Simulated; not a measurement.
## Geometry relaxation of LaO6

- system: LaO6 (7 atoms in the cell)
- method: DFT PBE, scalar-relativistic, plane waves, PAW, no spin polarisation

The structure was made by a generator, so it may or may not be a known phase.

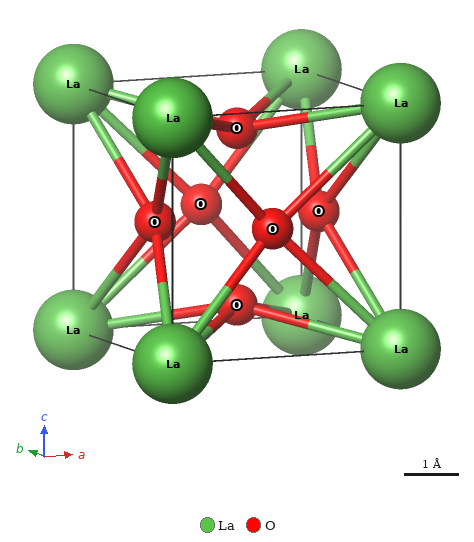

Fig. 1: The structure as given in the input (ball-and-stick view of the cell of the calculation, seen slightly off an axis).

The input
```yaml
crystal:
  lattice:
    - [4.6810083876, 0.0, 0.0]
    - [0.0, 4.6810083876, 0.0]
    - [0.0, 0.0, 4.6810083876]
  atoms:
    - { symbol: La, position: [0.0, 0.0, 0.0] }
    - { symbol: O, position: [0.8591982914, 0.5, 0.5] }
    - { symbol: O, position: [0.1408017086, 0.5, 0.5] }
    - { symbol: O, position: [0.5, 0.5, 0.8591982914] }
    - { symbol: O, position: [0.5, 0.5, 0.1408017086] }
    - { symbol: O, position: [0.5, 0.1408017086, 0.5] }
    - { symbol: O, position: [0.5, 0.8591982914, 0.5] }
basis:
  ecutwfc: 420
kpoints:
  mp_grid: { grid: [8, 8, 8] }
hamiltonian:
  xc: pbe
scf:
  occupations: { method: gaussian, width: 0.1 }
output:
  forces: true
  stress: true
  eigenvalues: true
relax:
  adjacent_minimum: "off"
  f_tol: 0.01
  max_steps: 80
  cell: { stress_tol: 0.05 }
```

Hardware: 1 thread of Arm Neoverse V1, 24 GiB of memory available, shared host.

Command:
```bash
dft run input.yaml --threads 1 --pin off --max-ram 2048MiB --backend cpu --events-out ev --progress --plain --runs-dir out
```

The program's output
```
Engine: dft, aarch64-unknown-linux-gnu
Pseudopotentials: kind: paw
Pseudopotential: La, paw, valence charge 11, recommended cutoff 420 eV (normal), La.paw
Pseudopotential: O, paw, valence charge 6, recommended cutoff 420 eV (normal), O.paw
Functional definition: PBE
  parameter kappa = 0.804
  parameter beta = 0.06672455060314922
  exchange = pbe_x(kappa = kappa, mu = beta*pi^2/3)
  correlation = pbe_c(beta = beta)
Crystal: 7 atoms, lattice volume = 102.570 Å³
Basis set: ecut = 420 eV, 2007 PW (Γ), exchange–correlation on 64×64×64 points (8 copies of the dense FFT grid, shifted against one another)
Bands: 31, of which v1, the nominal top of the filled ones, is band 24 counted from 1 (23 counted from 0)
Symmetry: 48 space group operations
Space group: Pm-3m (ITA 221), of the structure as read, at distance tolerance 4.7e-5 Å
k-points: 35 of 512
Non-local potential: La, projectors of the file, l = 0: 3, l = 1: 2, l = 2: 2, l = 3: 3
Non-local potential: O, projectors of the file, l = 0: 2, l = 1: 2, l = 2: 1
PAW form: soft (Blöchl's): semilocal exchange-correlation on the pseudo side does not see the compensation charge
PAW one-centre angular grid: La, 590 points (default); XC on 64 Gauss nodes
PAW one-centre angular grid: O, 110 points (default); XC on 64 Gauss nodes
Initial density: superposition of atomic densities (neutral atoms: chi_scale 0, normalization atom), corrected by the library's trained network
Initial wavefunctions: pseudopotential atomic-orbital guess
Functional: x = pbe(κ = 0.804, μ = 0.2195149727645171), c = pbe(β = 0.06672455060314922)
SCF iter   1: F=—  HF=-9640.780427 eV  |F-HF|=—  |Δ(HF+E_count)|=         —  Δρ=1.89e-1  dr2=5.66e1  ethr=1.77e-3  ⟨swp⟩=4.4  Hψ=3950  notcnv=0
preconditioner: auto → Kerker (q_TF=auto, 2.396 Å⁻¹)  [metal: Δε(μ)=0.006 eV  Ē_g=10.412 eV  σ=0.100 eV  W_gap=0.03  n_scr=26 (ndim 8)  ℏωp=24.6 eV  f_vac=0.003  D(μ)=39.51/eV (n_scr^D=1020)]
SCF iter   2: F=—  HF=-9640.161812 eV  |F-HF|=—  |Δ(HF+E_count)|=   6.19e-1  Δρ=8.14e-2  dr2=1.07e1  ethr=1.77e-3  ⟨swp⟩=6.1  Hψ=6431  notcnv=0
automatic band count: the SCF goes on with 38 bands, as 31 were too few: the levels above may hold too much charge
SCF iter   3: F=—  HF=-9640.001822 eV  |F-HF|=—  |Δ(HF+E_count)|=   1.60e-1  Δρ=2.57e-2  dr2=1.03e0  ethr=1.77e-3  ⟨swp⟩=1.9  Hψ=1705  notcnv=0
SCF iter   4: F=—  HF=-9639.977956 eV  |F-HF|=—  |Δ(HF+E_count)|=   2.39e-2  Δρ=8.76e-3  dr2=1.21e-1  ethr=1.77e-3  ⟨swp⟩=1.0  Hψ=1276  notcnv=0
SCF iter   5: F=—  HF=-9639.976145 eV  |F-HF|=—  |Δ(HF+E_count)|=   1.81e-3  Δρ=3.04e-3  dr2=1.23e-2  ethr=2.58e-4  ⟨swp⟩=2.0  Hψ=1352  notcnv=0  defer=51
SCF iter   6: F=—  HF=-9639.976294 eV  |F-HF|=—  |Δ(HF+E_count)|=   1.49e-4  Δρ=1.27e-3  dr2=2.06e-3  ethr=2.62e-5  ⟨swp⟩=2.0  Hψ=2270  notcnv=0  defer=50
SCF iter   7: F=—  HF=-9639.976351 eV  |F-HF|=—  |Δ(HF+E_count)|=   5.72e-5  Δρ=1.09e-4  dr2=9.44e-6  ethr=4.38e-6  ⟨swp⟩=1.6  Hψ=1326  notcnv=0  defer=50
SCF iter   8: F=—  HF=-9639.976078 eV  |F-HF|=—  |Δ(HF+E_count)|=   2.73e-4  Δρ=8.02e-5  dr2=1.12e-5  ethr=2.01e-8  ⟨swp⟩=2.0  Hψ=2188  notcnv=0  defer=50
SCF iter   9: F=—  HF=-9639.976078 eV  |F-HF|=—  |Δ(HF+E_count)|=   3.86e-8  Δρ=4.49e-5  dr2=3.50e-6  ethr=2.01e-8  ⟨swp⟩=1.1  Hψ=1279  notcnv=0  defer=50
SCF iter  10: F=—  HF=-9639.976078 eV  |F-HF|=—  |Δ(HF+E_count)|=  4.80e-10  Δρ=3.33e-5  dr2=1.78e-6  ethr=7.45e-9  ⟨swp⟩=1.1  Hψ=1279  notcnv=0  defer=50
SCF iter  11: F=-9639.976078 eV  HF=-9639.976078 eV  |F-HF|=4.32e-8  |Δ(HF+E_count)|=   7.22e-8  Δρ=5.78e-6  dr2=4.77e-8  ethr=2.13e-10  ⟨swp⟩=7.5  Hψ=4919  notcnv=0
SCF 1 converged in 11 iterations: F = -9639.976078 eV  dr2 = 4.77e-8
  greatest PAW one-centre occupation: 0.966 electrons in one spin orbital (limit 2), on the La atom at site 0 (counted from 0), in its partial waves of l = 0
relax step   1: F+E_penalty+E_count = -9639.97607778 eV  Δ(F+E_penalty+E_count) = +0.000e0 eV  max|allowed force component| = 3.502e-2 eV/Å  Δτ_max = 0.0000 Å  P = +0.413 GPa  Ω = 102.570 Å³  (11 SCF iters, dr2 threshold 1.00e-7 eV, accepted)
Crystal: 7 atoms, lattice volume = 103.556 Å³
Bands: 38, of which v1, the nominal top of the filled ones, is band 24 counted from 1 (23 counted from 0)
Initial density: handed on by an earlier stage of this run
Initial wavefunctions: those handed on with the density
iter 1 solved again at ethr=4.61e-5 eV; its pass at ethr=3.10e-3 eV (dr2=2.17e-2 eV) is discarded
SCF iter   1: F=—  HF=-9639.974019 eV  |F-HF|=—  |Δ(HF+E_count)|=         —  Δρ=3.30e-3  dr2=2.16e-2  ethr=4.61e-5  ⟨swp⟩=2.0  Hψ=5780  notcnv=0
preconditioner: auto → LDOS  [metal: Δε(μ)=0.002 eV  Ē_g=11.330 eV  σ=0.100 eV  W_gap=0.01  n_scr=26 (ndim 8)  ℏωp=24.5 eV  f_vac=0.046  D(μ)=6.53/eV (n_scr^D=80)  β→1.0]
SCF iter   2: F=—  HF=-9639.973159 eV  |F-HF|=—  |Δ(HF+E_count)|=   8.59e-4  Δρ=2.37e-3  dr2=9.18e-3  ethr=4.59e-5  ⟨swp⟩=1.0  Hψ=1330  notcnv=0
SCF iter   3: F=—  HF=-9639.973057 eV  |F-HF|=—  |Δ(HF+E_count)|=   1.02e-4  Δρ=3.85e-4  dr2=1.80e-4  ethr=1.95e-5  ⟨swp⟩=1.0  Hψ=1330  notcnv=0
SCF iter   4: F=—  HF=-9639.972762 eV  |F-HF|=—  |Δ(HF+E_count)|=   2.95e-4  Δρ=6.21e-5  dr2=5.22e-6  ethr=3.83e-7  ⟨swp⟩=2.0  Hψ=1438  notcnv=0
SCF iter   5: F=—  HF=-9639.972764 eV  |F-HF|=—  |Δ(HF+E_count)|=   2.06e-6  Δρ=4.73e-5  dr2=3.52e-6  ethr=9.09e-10  ⟨swp⟩=6.1  Hψ=5337  notcnv=0
SCF iter   6: F=—  HF=-9639.972764 eV  |F-HF|=—  |Δ(HF+E_count)|=   7.23e-8  Δρ=2.89e-5  dr2=1.52e-6  ethr=7.49e-9  ⟨swp⟩=1.1  Hψ=1333  notcnv=0
SCF iter   7: F=-9639.972764 eV  HF=-9639.972764 eV  |F-HF|=9.07e-8  |Δ(HF+E_count)|=   1.54e-8  Δρ=7.67e-6  dr2=1.05e-7  ethr=9.09e-10  ⟨swp⟩=2.4  Hψ=3656  notcnv=0
SCF 2 converged in 7 iterations: F = -9639.972764 eV  dr2 = 1.05e-7
relax step   2: F+E_penalty+E_count = -9639.97276429 eV  Δ(F+E_penalty+E_count) = +3.313e-3 eV  max|allowed force component| = 1.005e-2 eV/Å  Δτ_max = 0.0020 Å  P = -0.136 GPa  Ω = 103.556 Å³  energy of the carried Pulay correction = -4.431e-3 eV  (7 SCF iters, dr2 threshold 4.27e-7 eV, accepted)
Crystal: 7 atoms, lattice volume = 103.361 Å³
iter 1 solved again at ethr=2.19e-6 eV; its pass at ethr=3.10e-3 eV (dr2=1.03e-3 eV) is discarded
SCF iter   1: F=—  HF=-9639.974034 eV  |F-HF|=—  |Δ(HF+E_count)|=         —  Δρ=7.13e-4  dr2=1.04e-3  ethr=2.19e-6  ⟨swp⟩=2.0  Hψ=5316  notcnv=0
preconditioner: auto → LDOS  [metal: Δε(μ)=0.022 eV  Ē_g=11.332 eV  σ=0.100 eV  W_gap=0.12  n_scr=26 (ndim 8)  ℏωp=24.5 eV  f_vac=0.046  D(μ)=6.95/eV (n_scr^D=80)  β→1.0]
SCF iter   2: F=—  HF=-9639.973989 eV  |F-HF|=—  |Δ(HF+E_count)|=   4.44e-5  Δρ=3.00e-4  dr2=1.36e-4  ethr=2.19e-6  ⟨swp⟩=1.0  Hψ=1330  notcnv=0
SCF iter   3: F=—  HF=-9639.973993 eV  |F-HF|=—  |Δ(HF+E_count)|=   3.71e-6  Δρ=4.19e-5  dr2=1.64e-6  ethr=2.89e-7  ⟨swp⟩=1.0  Hψ=1330  notcnv=0
SCF iter   4: F=—  HF=-9639.973710 eV  |F-HF|=—  |Δ(HF+E_count)|=   2.83e-4  Δρ=8.47e-6  dr2=4.74e-8  ethr=3.49e-9  ⟨swp⟩=2.2  Hψ=2113  notcnv=0
SCF iter   5: F=-9639.973710 eV  HF=-9639.973710 eV  |F-HF|=1.72e-8  |Δ(HF+E_count)|=   5.39e-8  Δρ=4.01e-6  dr2=2.94e-8  ethr=9.77e-11  ⟨swp⟩=4.1  Hψ=3851  notcnv=0
SCF 3 converged in 5 iterations: F = -9639.973710 eV  dr2 = 2.94e-8
relax step   3: F+E_penalty+E_count = -9639.97370962 eV  Δ(F+E_penalty+E_count) = -9.453e-4 eV  max|allowed force component| = 9.374e-3 eV/Å  Δτ_max = 0.0003 Å  P = -0.020 GPa  Ω = 103.361 Å³  energy of the carried Pulay correction = -3.561e-3 eV  (5 SCF iters, dr2 threshold 4.59e-8 eV, accepted)
Initial wavefunctions: pseudopotential atomic-orbital guess (no wavefunctions were taken with the density)
iter 1 solved again at ethr=2.06e-7 eV; its pass at ethr=3.10e-3 eV (dr2=9.66e-5 eV) is discarded
SCF iter   1: F=—  HF=-9639.977175 eV  |F-HF|=—  |Δ(HF+E_count)|=         —  Δρ=1.37e-4  dr2=3.82e-6  ethr=2.06e-7  ⟨swp⟩=3.0  Hψ=8020  notcnv=0
preconditioner: auto → LDOS  [metal: Δε(μ)=0.022 eV  Ē_g=11.336 eV  σ=0.100 eV  W_gap=0.12  n_scr=26 (ndim 8)  ℏωp=24.5 eV  f_vac=0.046  D(μ)=6.87/eV (n_scr^D=80)  β→1.0]
SCF iter   2: F=—  HF=-9639.977301 eV  |F-HF|=—  |Δ(HF+E_count)|=   1.26e-4  Δρ=6.55e-5  dr2=6.93e-6  ethr=8.14e-9  ⟨swp⟩=2.0  Hψ=1947  notcnv=0
SCF iter   3: F=—  HF=-9639.977300 eV  |F-HF|=—  |Δ(HF+E_count)|=   3.15e-7  Δρ=1.15e-5  dr2=1.94e-7  ethr=8.14e-9  ⟨swp⟩=1.0  Hψ=1330  notcnv=0
SCF iter   4: F=—  HF=-9639.977300 eV  |F-HF|=—  |Δ(HF+E_count)|=   4.43e-9  Δρ=4.23e-6  dr2=2.24e-8  ethr=4.13e-10  ⟨swp⟩=1.8  Hψ=1693  notcnv=0
SCF iter   5: F=—  HF=-9639.977300 eV  |F-HF|=—  |Δ(HF+E_count)|=   1.13e-9  Δρ=5.59e-7  dr2=2.73e-10  ethr=4.78e-11  ⟨swp⟩=1.4  Hψ=1357  notcnv=0
SCF iter   6: F=-9639.977300 eV  HF=-9639.977300 eV  |F-HF|=2.00e-11  |Δ(HF+E_count)|=  6.15e-10  Δρ=1.53e-7  dr2=4.07e-11  ethr=1.00e-12  ⟨swp⟩=4.3  Hψ=3994  notcnv=0
SCF 4 converged in 6 iterations: F = -9639.977300 eV  dr2 = 4.07e-11
relax step   4: F+E_penalty+E_count = -9639.97730023 eV  Δ(F+E_penalty+E_count) = -3.591e-3 eV  max|allowed force component| = 9.762e-3 eV/Å  Δτ_max = 0.0000 Å  P = +0.039 GPa  Ω = 103.361 Å³  stress off target by 3.95e-2 GPa  SCF on the basis re-selected at this cell (its energy is not comparable with the rows above)  (6 SCF iters)
```

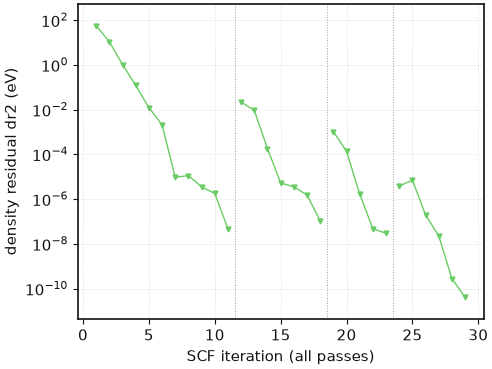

Fig. 2: Convergence of the self-consistent field: density residual dr2 against the SCF iteration. The dotted lines part the SCF passes of the relaxation: geometry steps, rejected trials and re-solves on a re-selected basis. The passes take 11, 7, 5 and 6 iterations.

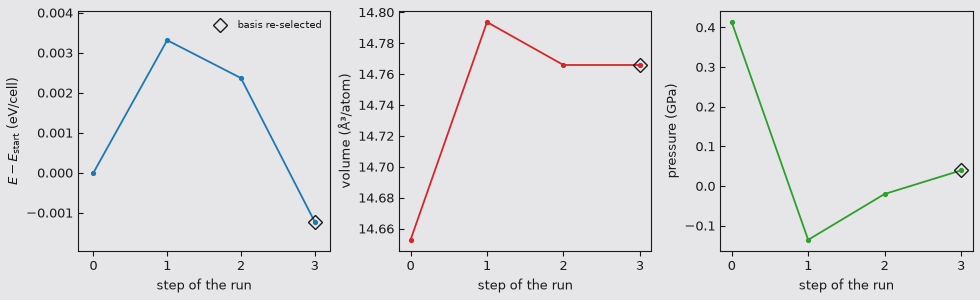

Fig. 3: Progress of the relaxation, step by step (the first geometry is step 0 here and step 1 in the log). No atom moves by more than 0.005 Å relative to the cell. Cell: a = b = c 4.681 → 4.693 Å (+0.3 %). Volume +0.8 %. Among the contacts that change: La1–O2 3.375 → 3.383 Å. The space group stays Pm-3m (No. 221). The energy rises by 2.4 meV per cell of the calculation in 2 geometry steps. The largest force component goes from 0.035 to 0.0098 eV/Å. The pressure goes from 0.41 to 0.04 GPa. A last SCF at the same geometry on a re-selected plane-wave basis shifts the energy by −3.6 meV per cell of the calculation. (Atoms are counted from 1 in the order of the input.)

```
basis re-selected at this cell: Δ(F+E_penalty+E_count) = -3.591e-3 eV, ΔP = +0.059 GPa vs the last step (what re-selecting the basis moved, of the pressure what is left beyond the Pulay correction that the steps carried, after the strain that the cell walked since its last selection, with what the two solves' SCF thresholds leave and, on support functions, any second-order correction that the steps lacked; it is no measure of the basis error at this ecutwfc). This SCF's stress stands 3.95e-2 GPa from its target on what of the cell is left free (relax.cell.stress_tol is 5.00e-2 GPa) and its largest allowed force component is 9.76e-3 eV/Å (relax.f_tol is 1.00e-2 eV/Å): within both
SCF converged after 6 iterations
Free energy (F): -9639.977300 eV
Harris-Foulkes:  -9639.977300 eV  (|F-HF|=2.00e-11)
Internal energy: -9639.942938 eV  (E = F + TS)
E sigma→0 (E₀):  -9639.960119 eV
Entropy (-TS):   -0.034362 eV (-4.909 meV/atom)
Fermi energy:    7.279590 eV
--- Per-component energies (eV) ---
  E_band       = -198.026673
  E_kinetic    = 1216.543696
  E_local      = -2919.433456  (includes V_loc(G=0)·N_el)
  E_nonlocal   = 396.369179
  E_hartree    = 1041.362563
  E_xc         = -570.270441
  E_vxc        = -696.590395  (∫ρ·V_xc dr)
  E_paw        = -6364.787442  (= ΣΔE_a)
  E_vpaw       = -277.654620  (= ΣTr[D̂ρ^β])
  E_aug_tail   = 0.013508  (compensation charges beyond the density's cutoff)
  E_ewald      = -2439.740545
  E_smearing   = -0.034362  (= −TS)
  E_closure    = 0.000000  (closes the sum)
  Σ components = -9639.977300   (vs F -9639.977300, Δ=0.00e0)
--- Forces (eV/Å), atoms counted from 1 ---
  atom   1  La     0.00000000    -0.00000000     0.00000000
  atom   2  O      0.00976155     0.00000000     0.00000000
  atom   3  O     -0.00976155    -0.00000000     0.00000000
  atom   4  O     -0.00000000     0.00000000     0.00976155
  atom   5  O      0.00000000    -0.00000000    -0.00976155
  atom   6  O     -0.00000000    -0.00976155     0.00000000
  atom   7  O      0.00000000     0.00976155    -0.00000000
  max |Σ_I F_I| component: 8.67e-18 eV/Å
--- Stress (GPa, compression-positive) ---
        0.039464      -0.000000       0.000000
       -0.000000       0.039464      -0.000000
        0.000000      -0.000000       0.039464
  P = ⅓ Tr σ = 0.0395 GPa (0.395 kbar)
--- Band table (eV; the first three rows and the last of 35) ---
  k-point 0: bands = ["-27.6899", "-17.5177", "-16.9557", "-16.9557", "-11.3046", "-11.3046", "-11.3046", "-7.3319", "-7.3319", "-7.3319", "-2.0153", "0.9209", "0.9209", "0.9209", "1.2823", "1.2823", "1.2823", "2.0180", "2.0180", "5.0906", "5.0906", "5.0906", "7.1666", "7.1666", "7.5495", "7.5863", "7.5863", "7.5863", "7.6122", "7.6122", "7.6122", "7.8330", "8.1970", "8.1970", "8.1970", "8.9564", "8.9564", "8.9564"]
  k-point 1: bands = ["-27.6894", "-17.5016", "-16.9758", "-16.9554", "-11.3065", "-11.3026", "-11.3026", "-7.3535", "-7.3309", "-7.3309", "-1.8990", "0.7817", "0.9050", "0.9050", "1.2262", "1.2262", "1.2504", "2.0149", "2.0199", "5.1030", "5.2403", "5.2403", "7.2453", "7.2570", "7.5589", "7.5842", "7.5842", "7.6078", "7.6095", "7.6095", "7.6185", "8.0433", "8.0974", "8.0974", "8.1968", "8.9123", "8.9916", "8.9916"]
  k-point 2: bands = ["-27.6881", "-17.4568", "-17.0303", "-16.9546", "-11.3112", "-11.2977", "-11.2977", "-7.4039", "-7.3288", "-7.3288", "-1.5768", "0.4286", "0.8654", "0.8654", "1.1019", "1.1019", "1.1763", "1.9845", "2.0244", "5.1337", "5.6371", "5.6371", "7.4002", "7.4175", "7.5612", "7.5612", "7.5844", "7.6036", "7.6036", "7.6538", "7.7133", "7.8306", "7.8306", "8.1971", "8.6946", "8.8031", "9.0771", "9.0771"]
  k-point 34: bands = ["-27.6799", "-17.1372", "-17.1372", "-17.1372", "-11.3609", "-11.3609", "-11.3609", "-9.0473", "-6.3188", "-6.3188", "-0.0526", "-0.0526", "-0.0526", "0.2852", "0.2852", "0.2852", "2.1022", "2.1022", "2.1022", "6.2821", "6.2821", "6.2821", "7.1077", "7.1077", "7.1077", "7.5073", "7.5073", "7.5073", "7.5472", "7.6231", "7.6231", "7.6231", "8.8081", "8.8081", "8.8081", "9.2198", "9.2198", "11.2673"]
--- Relaxed structure (3 steps of the walk, 3 accepted, 1 SCFs on fresh bases) ---
  F+E_penalty+E_count = -9639.97730023 eV   max|allowed force component| = 9.762e-3 eV/Å   (the final SCF, on the basis selected at the relaxed cell)
  cell:  # Å, volume = 103.3612 Å³
    - [4.693021905346332, -7.222237291452134e-35, 1.7654357823549663e-34]
    - [-7.222237291452134e-35, 4.693021905346332, 0.0]
    - [4.814824860968089e-35, 0.0, 4.693021905346332]
  atoms:
    - { symbol: La, position: [-1.654408749310091e-20, -3.308817498620106e-21, 4.963226247930328e-21] }
    - { symbol: O, position: [0.8595631389189756, 0.49999999999999994, 0.49999999999999994] }
    - { symbol: O, position: [0.14043686108102443, 0.49999999999999994, 0.49999999999999994] }
    - { symbol: O, position: [0.49999999999999994, 0.49999999999999994, 0.8595631389189756] }
    - { symbol: O, position: [0.49999999999999994, 0.49999999999999994, 0.14043686108102443] }
    - { symbol: O, position: [0.49999999999999994, 0.14043686108102443, 0.49999999999999994] }
    - { symbol: O, position: [0.49999999999999994, 0.8595631389189756, 0.49999999999999994] }
```

Trajectory as extended XYZ (Å, eV, eV/Å), 4 frames, from step=1 to step=4
```
7
Lattice="4.6810 0.0000 0.0000 0.0000 4.6810 0.0000 0.0000 0.0000 4.6810" Properties=species:S:1:pos:R:3:forces:R:3 step=1 energy=-9639.97608 pressure_GPa=0.41
La    0.0000    0.0000    0.0000    0.0000   0.0000   0.0000
O     4.0219    2.3405    2.3405    0.0350   0.0000   0.0000
O     0.6591    2.3405    2.3405   -0.0350   0.0000   0.0000
O     2.3405    2.3405    4.0219    0.0000   0.0000   0.0350
O     2.3405    2.3405    0.6591    0.0000   0.0000  -0.0350
O     2.3405    0.6591    2.3405    0.0000  -0.0350   0.0000
O     2.3405    4.0219    2.3405    0.0000   0.0350   0.0000
7
Lattice="4.6960 0.0000 0.0000 0.0000 4.6960 0.0000 0.0000 0.0000 4.6960" Properties=species:S:1:pos:R:3:forces:R:3 step=2 energy=-9639.97276 pressure_GPa=-0.14
La    0.0000    0.0000    0.0000    0.0000   0.0000   0.0000
O     4.0368    2.3480    2.3480    0.0100   0.0000   0.0000
O     0.6592    2.3480    2.3480   -0.0100   0.0000   0.0000
O     2.3480    2.3480    4.0368    0.0000   0.0000   0.0100
O     2.3480    2.3480    0.6592    0.0000   0.0000  -0.0100
O     2.3480    0.6592    2.3480    0.0000  -0.0100   0.0000
O     2.3480    4.0368    2.3480    0.0000   0.0100   0.0000
7
Lattice="4.6930 0.0000 0.0000 0.0000 4.6930 0.0000 0.0000 0.0000 4.6930" Properties=species:S:1:pos:R:3:forces:R:3 step=3 energy=-9639.97371 pressure_GPa=-0.02
La    0.0000    0.0000    0.0000    0.0000   0.0000   0.0000
O     4.0339    2.3465    2.3465    0.0094   0.0000   0.0000
O     0.6591    2.3465    2.3465   -0.0094   0.0000   0.0000
O     2.3465    2.3465    4.0339    0.0000   0.0000   0.0094
O     2.3465    2.3465    0.6591    0.0000   0.0000  -0.0094
O     2.3465    0.6591    2.3465    0.0000  -0.0094   0.0000
O     2.3465    4.0339    2.3465    0.0000   0.0094   0.0000
7
Lattice="4.6930 0.0000 0.0000 0.0000 4.6930 0.0000 0.0000 0.0000 4.6930" Properties=species:S:1:pos:R:3:forces:R:3 step=4 energy=-9639.97730 pressure_GPa=0.04
La    0.0000    0.0000    0.0000    0.0000   0.0000   0.0000
O     4.0339    2.3465    2.3465    0.0098   0.0000   0.0000
O     0.6591    2.3465    2.3465   -0.0098   0.0000   0.0000
O     2.3465    2.3465    4.0339    0.0000   0.0000   0.0098
O     2.3465    2.3465    0.6591    0.0000   0.0000  -0.0098
O     2.3465    0.6591    2.3465    0.0000  -0.0098   0.0000
O     2.3465    4.0339    2.3465    0.0000   0.0098   0.0000
```

Key numbers

```csv
quantity,value
outcome,converged
space group (tolerance 0.01 Å),Pm-3m (221)
electrons treated,47
free energy,−9639.9773 eV
Fermi energy,7.280 eV
gap on the k-point mesh,none (metallic)
pressure,0.04 GPa
final volume,103.36 Å³
largest force (length of the vector) at the end,0.010 eV/Å
final cell,"a = 4.693 Å, b = 4.693 Å, c = 4.693 Å, α = 90.00°, β = 90.00°, γ = 90.00°"
wall time,35 s
peak memory,0.42 GiB
```

Remarks

The cell holds an odd number of electrons but the run has no spin polarisation.
